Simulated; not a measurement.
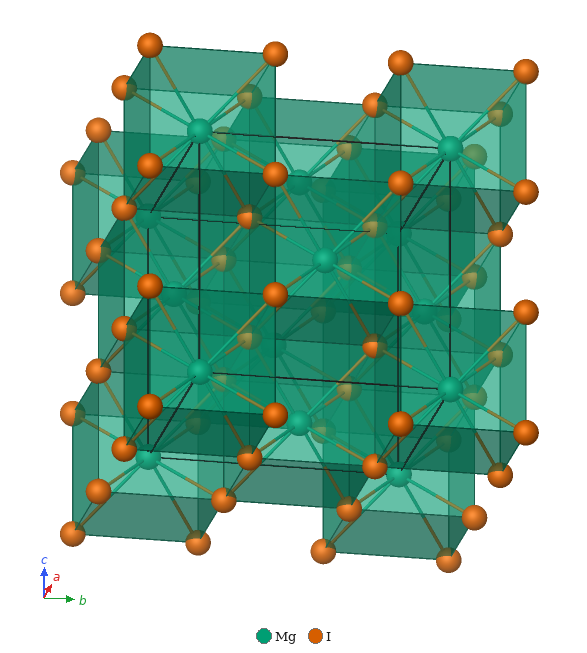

The figure gives a polyhedral picture of the atoms, viewed from a general direction. The wireframe shows the conventional unit cell. Some neighbours outside the box are added.

MgI2, space group Fm-3m (No. 225), a = 7.51 Å, b = 7.51 Å, c = 7.51 Å, α = 90.00°, β = 90.00°, γ = 90.00°.

Run with G0W0 on r2SCAN, plane waves, PAW and these settings: wavefunction cutoff 500 eV, k-points about 0.36 Å⁻¹ apart, no spin polarisation.

Question: What is the electronic character?

Answer: A semiconductor with a GW gap of 2.11 eV on the k-mesh; by the Kohn–Sham levels that the GW step starts from, with a gap of 1.34 eV, indirect; the smallest direct gap is 1.53 eV.

Origin of the cell: a structure type filled with these elements by a generator (whether the compound takes this form wasn't checked). Earlier steps of the study may have refined or changed the cell and positions. It went into a calculation with the program.

Timing: the run behind this (3 atoms in its input) took 2.2 min on 2 threads of AMD EPYC 7R43 (Zen 3), with a peak memory of 1.2 GiB. The host was shared, so the time is rough. The program was a development build.
